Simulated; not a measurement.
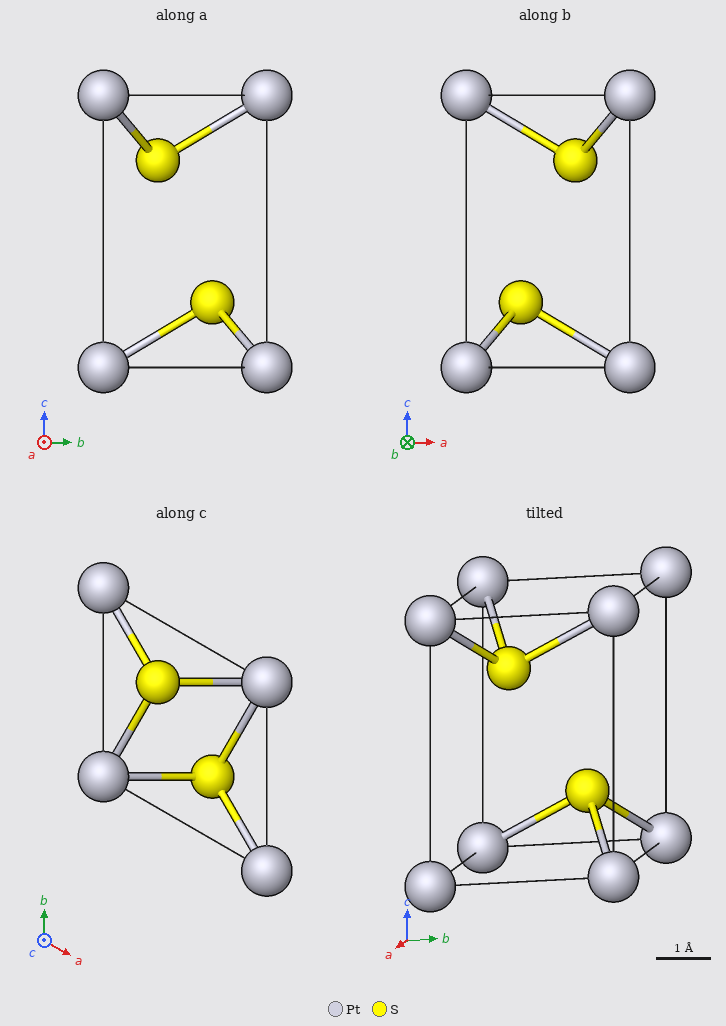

The figure gives a ball-and-stick picture of the atoms, viewed along the a axis, along the b axis, along the c axis and slightly off an axis. Atoms at the boundary of the conventional unit cell (the box) are drawn once for each face, edge or corner they touch.

Lattice parameters: a = 3.553 Å, b = 3.553 Å, c = 5.124 Å, α = 90.00°, β = 90.00°, γ = 120.00°. Put a along x and b in the xy plane.

> Transcribe the picture into a POSCAR file, with free fractional coordinates to two decimals.

```
Pt S
1.0
     3.553    0.000    0.000
    -1.776    3.077    0.000
     0.000    0.000    5.124
Pt S
1 2
Direct
  0.00 0.00 0.00
  0.3333 0.6667 0.24
  0.6667 0.3333 0.76
```

The cell started as a structure type filled with these elements by a generator (whether the compound takes this form wasn't checked). Earlier steps of the study, as a rule a relaxation of our own, may have changed the cell and positions, so they can lie some per cent off the listed ones. It was run through an electronic-structure code as a DFT input.

The r2SCAN+rVV10 single point behind this (3 atoms in its input) needed 12 s of wall time on 2 threads of Arm Neoverse V1, with a peak memory of 0.58 GiB. Command: `dft run input.yaml --threads 2 --pin off --max-ram 2211MiB --backend cpu --events-out ev --progress --plain --runs-dir out`. The host was shared, and the program was a development build.
